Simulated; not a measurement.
## Electronic structure of WS2 in real space

```
CELL_PARAMETERS angstrom
5.79378 0.00000 0.00000
0.00000 5.79378 0.00000
0.00000 0.00000 4.95885
ATOMIC_POSITIONS crystal
W 0.50000 0.50000 0.76193
W 0.50000 0.50000 0.23807
S 0.24985 0.24985 0.50000
S 0.75015 0.75015 0.50000
S 0.75015 0.24985 0.50000
S 0.24985 0.75015 0.50000
```

Space group P4/mmm; a structure generated by program, which may or may not match a known phase; the program warned that a starting moment wasn't kept; spin-polarised, but the moments vanished.

Level of theory: DFT PBE, scalar-relativistic, plane waves, PAW.

Core electrons are frozen (PAW), and the valence fields are smoothed inside the atomic spheres.

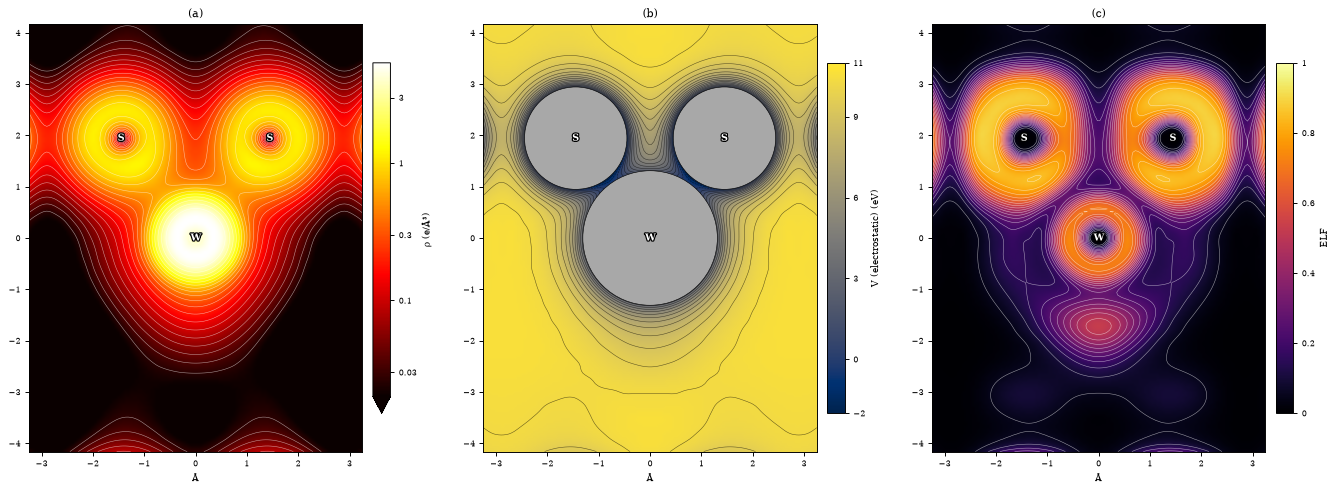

Figure 1. (a) valence pseudo-density; (b) electrostatic potential energy of an electron; (c) electron localisation function on the (011) plane of the conventional cell. Grey discs cover the atomic cores in the potential map.

Q: Read the bonding off the picture.

A:
- Atoms in the plane: W and S.
- W–S (2.43 Å): ρ at the midpoint is about 0.61 e/Å³; the ELF peaks at about 0.85 in the valence shell of S, 0.8 Å from its nucleus, and is about 0.45 at the midpoint.
- Between the atoms the lowest density in this plane is 0.003 e/Å³.
- The features right at W lie inside the PAW spheres, where the map follows smoothed inner orbitals and isn't to be read closely.
- Outside the cores the potential energy rises away from the atoms and is highest about 2.8 Å from the nearest atoms; its zero is arbitrary.

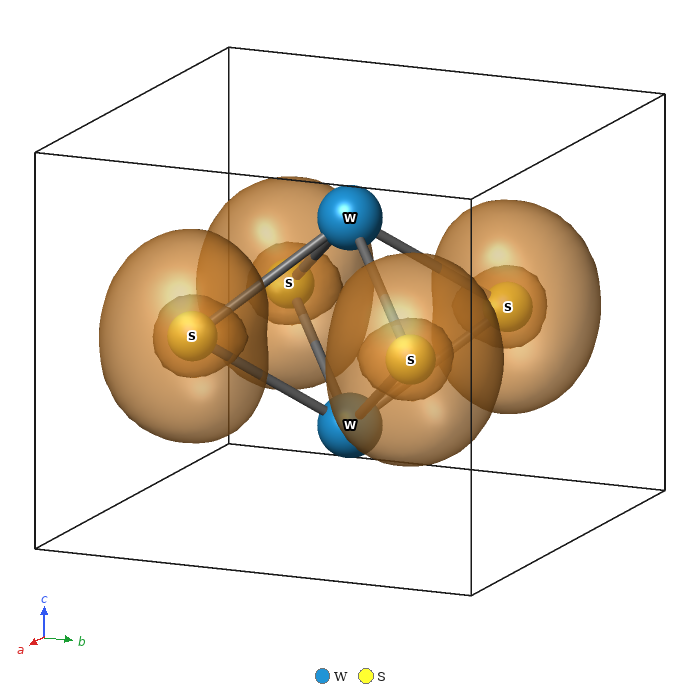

Figure 2. Isosurface of the electron localisation function at 0.7 (orange), seen slightly off an axis. Core shells and regions of very low density are left out. Sticks mark near contacts.

Q: Where are the electrons localised?

A: At this value the surface marks out four regions wrapped around S (the valence shell of each), counted in one cell of 6 atoms. Any copies at cell faces, edges or corners count once. Profiles from the grid: W–W (2.36 Å): the ELF is about 0.35 at the midpoint.

Q: Does the calculation make it a metal, or give it a gap?

A: It has no gap at the Fermi level in this calculation; for some compounds with open d or f shells that is a failure of the functional, or of the magnetic order tried, and not a property.

Run time: the PBE cell relaxation behind this (6 atoms in its input) needed 6.3 min (wall time) on one thread of Intel Xeon Platinum 8259CL (Skylake/Cascade Lake), with a peak memory of 0.91 GiB. Launch command: `dft run input.yaml --threads 1 --pin off --max-ram 2560MiB --backend cpu --events-out ev --progress --plain --runs-dir out`. The host was shared, so the time is rough. The program was a development build.
